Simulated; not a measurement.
## Single-point calculation of LaRh2

- system: LaRh2 (Fd-3m, 6 atoms in the cell)
- method: DFT, PBEsol, dispersion d3bjatm, plane waves, PAW, Ueff = 5 eV on Rh d, no spin polarisation

The structure was built on a prototype by a generator; it need not be a known phase. Figures and captions count atoms from 1; the log counts them from 0 in places.

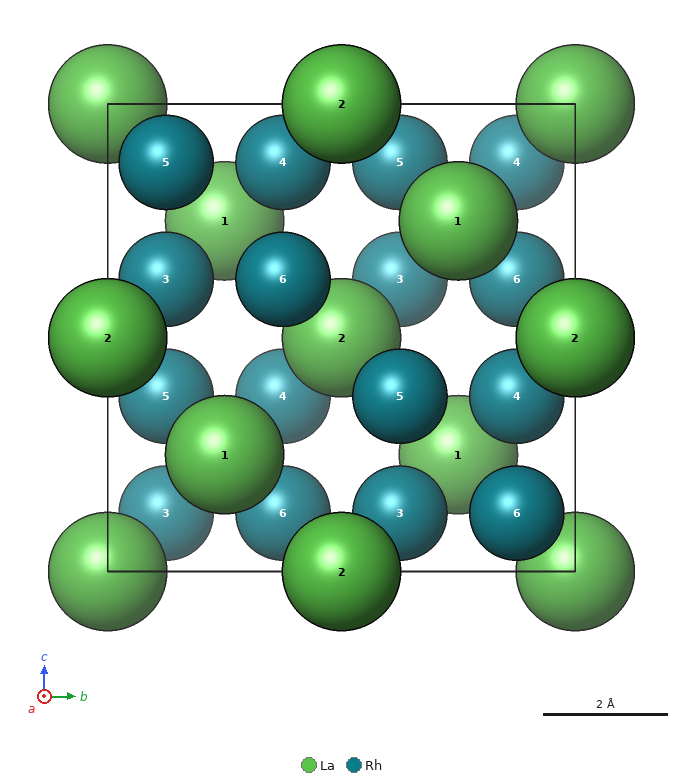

**Figure 1.** The input geometry (spheres-only view of the cell 4 times as large as that of the calculation, set on its symmetry axes, along the a axis; atoms are numbered from 1 in the order of the input). An atom can appear more than once, as a periodic image.

Input file
```yaml
crystal:
  lattice:
    - [0.0, 3.7894670147, 3.7894670147]
    - [3.7894670147, 0.0, 3.7894670147]
    - [3.7894670147, 3.7894670147, 0.0]
  atoms:
    - { symbol: La, position: [0.75, 0.75, 0.75] }
    - { symbol: La, position: [0.5, 0.5, 0.5] }
    - { symbol: Rh, position: [0.125, 0.125, 0.125] }
    - { symbol: Rh, position: [0.625, 0.125, 0.125] }
    - { symbol: Rh, position: [0.125, 0.625, 0.125] }
    - { symbol: Rh, position: [0.125, 0.125, 0.625] }
basis:
  ecutwfc: 420
kpoints:
  mp_grid: { grid: [8, 8, 8] }
hamiltonian:
  xc: pbesol
  dispersion: d3bjatm
  hubbard: { sites: [{ species: Rh, l: d, u_eff: 5.0 }], double_counting: amf }
scf:
  occupations: { method: gaussian, width: 0.05 }
output:
  forces: true
  eigenvalues: true
  stress: true
```

Launched with:
```bash
dft run input.yaml --threads 8 --pin off --max-ram 14336MiB --backend cpu --events-out ev --progress --plain --runs-dir out
```

Output
```
La: projections on atomic orbitals take those of the free atom [Kr 4d10] 4f0 5s2 5p6 5d1 6s2, of charge +0.00 (hamiltonian.pseudopotentials.projection_atoms); the dataset's partial waves leave at most 1.9e-5 of an orbital's norm unspanned inside its sphere
Rh: projections on atomic orbitals take those of the free atom [Ar 3d10] 4s2 4p6 4d8 5s1, of charge +0.00 (hamiltonian.pseudopotentials.projection_atoms); the dataset's partial waves leave at most 8.9e-6 of an orbital's norm unspanned inside its sphere
Engine: dft, aarch64-unknown-linux-gnu
Pseudopotentials: kind: paw
Pseudopotential: La, paw, valence charge 11, recommended cutoff 420 eV (normal), La.paw
Pseudopotential: Rh, paw, valence charge 17, recommended cutoff 420 eV (normal), Rh.paw
Functional definition: PBEsol
  exchange = pbesol_x
  correlation = pbesol_c
Crystal: 6 atoms, lattice volume = 108.834 Å³
Basis set: ecut = 420 eV, 2109 PW (Γ), exchange–correlation on 72×72×72 points (8 copies of the dense FFT grid, shifted against one another)
Bands: 54, of which v1, the nominal top of the filled ones, is band 45 counted from 1 (44 counted from 0)
Symmetry: 48 space group operations
Space group: Fd-3m (ITA 227), of the structure as read, at distance tolerance 4.8e-5 Å
k-points: 29 of 512
Non-local potential: La, projectors of the file, l = 0: 3, l = 1: 2, l = 2: 2, l = 3: 3
Non-local potential: Rh, projectors of the file, l = 0: 3, l = 1: 2, l = 2: 2, l = 3: 1
PAW form: soft (Blöchl's): semilocal exchange-correlation on the pseudo side does not see the compensation charge
PAW frozen core: La, regenerated for the run's functional, and the local potential with it (the file was generated under x = pbe(κ = 0.804, μ = 0.2195149727645171), c = pbe(β = 0.06672455060314922))
PAW frozen core: Rh, regenerated for the run's functional, and the local potential with it (the file was generated under x = pbe(κ = 0.804, μ = 0.2195149727645171), c = pbe(β = 0.06672455060314922))
PAW one-centre angular grid: La, 590 points (default); XC on 64 Gauss nodes
PAW one-centre angular grid: Rh, 590 points (default); XC on 64 Gauss nodes
Initial density: superposition of atomic densities (chi_scale 0.1, normalization cell, long waves kept (reshape's long-wave potential 0.00 eV rms))
Initial wavefunctions: pseudopotential atomic-orbital guess
Functional: x = pbesol(κ = 0.804, μ = 0.12345679012345678), c = pbesol(β = 0.046)
SCF iter   1: F=—  HF=-37719.212007 eV  |F-HF|=—  |Δ(HF+E_count)|=         —  Δρ=6.20e-1  dr2=9.20e2  ethr=3.10e-3  ⟨swp⟩=6.3  Hψ=5479  notcnv=0
preconditioner: auto → Kerker (q_TF=auto, 2.643 Å⁻¹)  [metal: Δε(μ)=0.016 eV  Ē_g=5.790 eV  σ=0.050 eV  W_gap=0.17  n_scr=26 (ndim 8)  ℏωp=26.2 eV  f_vac=0.000  D(μ)=29.80/eV (n_scr^D=644)]
SCF iter   2: F=—  HF=-37725.910040 eV  |F-HF|=—  |Δ(HF+E_count)|=    6.70e0  Δρ=3.20e-1  dr2=1.56e2  ethr=3.10e-3  ⟨swp⟩=13.9  Hψ=14404  notcnv=0  defer=15
SCF iter   3: F=—  HF=-37700.124559 eV  |F-HF|=—  |Δ(HF+E_count)|=    2.58e1  Δρ=1.68e-1  dr2=4.69e1  ethr=3.10e-3  ⟨swp⟩=5.4  Hψ=3947  notcnv=0  defer=76
SCF iter   4: F=—  HF=-37689.804202 eV  |F-HF|=—  |Δ(HF+E_count)|=    1.03e1  Δρ=8.79e-2  dr2=1.38e1  ethr=3.10e-3  ⟨swp⟩=5.1  Hψ=3253  notcnv=0  defer=69
SCF iter   5: F=—  HF=-37686.192627 eV  |F-HF|=—  |Δ(HF+E_count)|=    3.61e0  Δρ=3.95e-2  dr2=3.23e0  ethr=3.10e-3  ⟨swp⟩=5.2  Hψ=3258  notcnv=0  defer=77
SCF iter   6: F=—  HF=-37685.400143 eV  |F-HF|=—  |Δ(HF+E_count)|=   7.92e-1  Δρ=1.60e-2  dr2=6.16e-1  ethr=3.10e-3  ⟨swp⟩=6.3  Hψ=2999  notcnv=0  defer=81
SCF iter   7: F=—  HF=-37685.289731 eV  |F-HF|=—  |Δ(HF+E_count)|=   1.10e-1  Δρ=7.60e-3  dr2=1.33e-1  ethr=6.84e-4  ⟨swp⟩=6.0  Hψ=2573  notcnv=0  defer=88
SCF iter   8: F=—  HF=-37685.260703 eV  |F-HF|=—  |Δ(HF+E_count)|=   2.90e-2  Δρ=7.46e-4  dr2=3.54e-4  ethr=1.48e-4  ⟨swp⟩=7.8  Hψ=3481  notcnv=0  defer=92
SCF iter   9: F=—  HF=-37685.262152 eV  |F-HF|=—  |Δ(HF+E_count)|=   1.45e-3  Δρ=1.78e-3  dr2=7.21e-3  ethr=3.93e-7  ⟨swp⟩=5.7  Hψ=4580  notcnv=0  defer=87
SCF iter  10: F=—  HF=-37685.260709 eV  |F-HF|=—  |Δ(HF+E_count)|=   1.44e-3  Δρ=5.03e-4  dr2=6.24e-4  ethr=3.93e-7  ⟨swp⟩=5.5  Hψ=3891  notcnv=0  defer=90
SCF iter  11: F=—  HF=-37685.260598 eV  |F-HF|=—  |Δ(HF+E_count)|=   1.11e-4  Δρ=3.07e-5  dr2=8.51e-7  ethr=3.93e-7  ⟨swp⟩=2.4  Hψ=2510  notcnv=0  defer=86
SCF iter  12: F=—  HF=-37685.260599 eV  |F-HF|=—  |Δ(HF+E_count)|=   1.55e-6  Δρ=2.57e-5  dr2=1.53e-6  ethr=9.46e-10  ⟨swp⟩=3.7  Hψ=3401  notcnv=0  defer=86
SCF iter  13: F=-37685.260599 eV  HF=-37685.260599 eV  |F-HF|=4.82e-8  |Δ(HF+E_count)|=   2.19e-7  Δρ=4.86e-6  dr2=5.06e-8  ethr=1.11e-10  ⟨swp⟩=19.2  Hψ=12197  notcnv=0
SCF 1 converged in 13 iterations: F = -37685.260599 eV  dr2 = 5.06e-8
  greatest PAW one-centre occupation: 1.000 electrons in one spin orbital (limit 2), on the Rh atom at site 5 (counted from 0), in its partial waves of l = 0
```

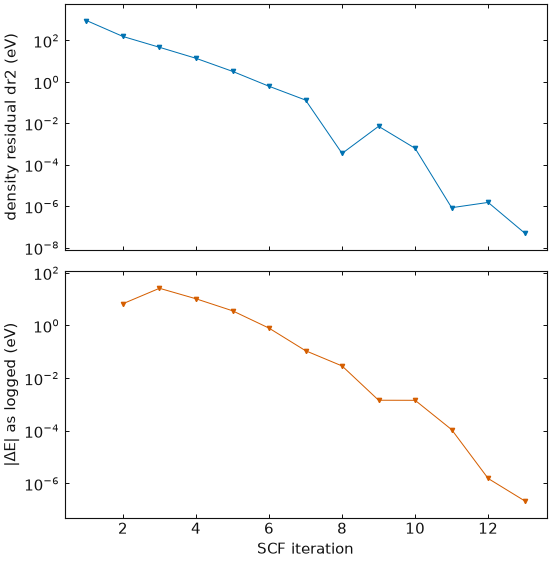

**Figure 2.** Convergence of the self-consistent field: density residual dr2 and size of the energy change against the SCF iteration. The residual comes down, with one marked jump up, by a factor of about 20, at step 9.

```
SCF converged after 13 iterations
Free energy (F): -37685.260599 eV
Harris-Foulkes:  -37685.260599 eV  (|F-HF|=4.82e-8)
Internal energy: -37685.258036 eV  (E = F + TS)
E sigma→0 (E₀):  -37685.259318 eV
Entropy (-TS):   -0.002563 eV (-0.427 meV/atom)
Fermi energy:    18.794603 eV
--- Per-component energies (eV) ---
  E_band       = -467.349339
  E_kinetic    = 2691.222470
  E_local      = -8886.406441  (includes V_loc(G=0)·N_el)
  E_nonlocal   = 1627.755284
  E_hartree    = 3368.507173
  E_xc         = -1163.760724
  E_vxc        = -1412.530900  (∫ρ·V_xc dr)
  E_hubbard    = -0.505325  (on-site DFT+U / exact-exchange correction)
  E_vhub       = -1.010675  (the Hubbard potential's part of the band-sum identity)
  E_paw        = -24757.498513  (= ΣΔE_a)
  E_vpaw       = -1223.380478  (= ΣTr[D̂ρ^β])
  E_aug_tail   = 0.003287  (compensation charges beyond the density's cutoff)
  E_ewald      = -10562.655966
  E_disp       = -3.363100  (pairwise vdW)
  E_core_change = 1.443818  (= ΣΔE_core)
  E_smearing   = -0.002563  (= −TS)
  E_closure    = 0.000000  (closes the sum)
  Σ components = -37685.260599   (vs F -37685.260599, Δ=0.00e0)
DFT+U double counting: amf (around mean field; hamiltonian.hubbard.double_counting)
--- Forces (eV/Å), atoms counted from 1 ---
  atom   1  La    -0.00000000     0.00000000     0.00000000
  atom   2  La     0.00000000    -0.00000000     0.00000000
  atom   3  Rh     0.00000000     0.00000000     0.00000000
  atom   4  Rh     0.00000000    -0.00000000    -0.00000000
  atom   5  Rh     0.00000000    -0.00000000     0.00000000
  atom   6  Rh     0.00000000    -0.00000000     0.00000000
  max |Σ_I F_I| component: 2.31e-18 eV/Å
--- Stress (GPa, compression-positive) ---
       -4.401952       0.000000       0.000000
        0.000000      -4.401952       0.000000
       -0.000000       0.000000      -4.401952
  P = ⅓ Tr σ = -4.4020 GPa (-44.020 kbar)
--- Band table (eV; the first three rows and the last of 29) ---
  k-point 0: bands = ["-59.3646", "-59.2813", "-59.2813", "-59.2813", "-27.7807", "-27.4077", "-27.4077", "-27.4077", "-27.2732", "-27.2732", "-27.0598", "-27.0598", "-27.0598", "-27.0473", "-27.0473", "-27.0473", "-13.5572", "-12.9892", "2.1798", "2.1798", "2.1798", "3.2880", "3.2880", "3.2880", "12.3092", "13.9585", "14.2206", "14.2206", "14.2206", "15.4054", "15.4054", "15.8063", "15.8063", "15.8063", "17.5438", "17.5438", "17.5438", "17.5514", "17.5514", "17.5514", "17.6936", "17.6936", "17.7736", "17.7736", "19.8336", "19.8336", "19.8336", "20.3633", "20.4405", "20.4405", "20.4405", "21.0478", "21.0526", "21.0526"]
  k-point 1: bands = ["-59.3623", "-59.2839", "-59.2815", "-59.2815", "-27.7653", "-27.4053", "-27.4008", "-27.4008", "-27.2696", "-27.2696", "-27.0790", "-27.0652", "-27.0652", "-27.0526", "-27.0526", "-27.0472", "-13.5405", "-13.0070", "2.1682", "2.1682", "2.1958", "3.2636", "3.3069", "3.3069", "12.4554", "14.1158", "14.3026", "14.3026", "14.3154", "15.4471", "15.4471", "15.6814", "15.6901", "15.6901", "17.2483", "17.2483", "17.4205", "17.4973", "17.4973", "17.5159", "17.6676", "17.6676", "18.2558", "18.2558", "19.4054", "19.5070", "19.5070", "19.8383", "20.4401", "20.6029", "20.6029", "20.9821", "20.9822", "21.0746"]
  k-point 2: bands = ["-59.3560", "-59.2907", "-59.2818", "-59.2818", "-27.7253", "-27.3962", "-27.3842", "-27.3842", "-27.2564", "-27.2564", "-27.1315", "-27.0929", "-27.0929", "-27.0552", "-27.0552", "-27.0472", "-13.4957", "-13.0541", "2.1421", "2.1421", "2.1994", "3.2526", "3.3504", "3.3504", "12.8231", "14.3382", "14.5210", "14.5210", "14.6988", "15.4036", "15.4036", "15.4392", "15.6677", "15.6677", "16.9790", "16.9790", "17.0262", "17.3322", "17.3322", "17.4510", "17.6459", "17.6459", "18.3933", "18.3933", "18.4249", "19.4020", "19.4740", "19.4740", "20.4393", "20.5208", "20.5208", "21.0737", "21.1726", "21.1726"]
  k-point 28: bands = ["-59.3234", "-59.3234", "-59.2830", "-59.2830", "-27.5229", "-27.5229", "-27.3029", "-27.3029", "-27.2279", "-27.2279", "-27.1945", "-27.1945", "-27.1000", "-27.1000", "-27.0956", "-27.0956", "-13.2771", "-13.2771", "1.9384", "1.9384", "2.7527", "2.7527", "3.5869", "3.5869", "14.4311", "14.4311", "14.8664", "14.8664", "15.2610", "15.2610", "15.4273", "15.4273", "15.7921", "15.7921", "16.2150", "16.2150", "16.5751", "16.5751", "16.9430", "16.9430", "17.4224", "17.4224", "17.6356", "17.6356", "18.6690", "18.6690", "20.0391", "20.0391", "20.7630", "20.7630", "20.8026", "20.8026", "21.2622", "21.2622"]
Occupation matrices written to [file]
```

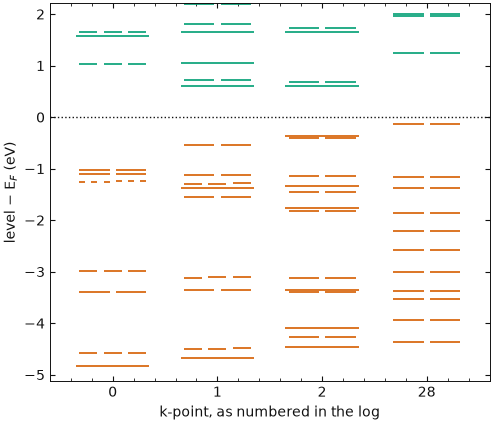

**Figure 3.** Kohn–Sham levels near the Fermi level (dotted) at the few k-points that the log prints; levels within 0.02 eV of each other stand side by side. The system is metallic on the full mesh.

Summary

- outcome: converged
- space group (tolerance 0.01 Å): Fd-3m (227)
- electrons treated: 90
- free energy: −37685.2606 eV
- Fermi energy: 18.795 eV
- gap on the k-point mesh: none (metallic)
- pressure: −4.40 GPa
- largest force (length of the vector): under 0.001 eV/Å
- hardware: 8 threads of Arm Neoverse V2, 24 GiB of memory available, shared host
- wall time: 3.6 s (CPU time 26 s)
- peak memory: 0.77 GiB

Remarks

Settings chosen away from the usual ones: hamiltonian.dispersion set to d3bjatm; hamiltonian.hubbard set to {"sites": [{"species": "Rh", "l": "d", "u_eff": 5.0}], "double_counting": "amf"}.
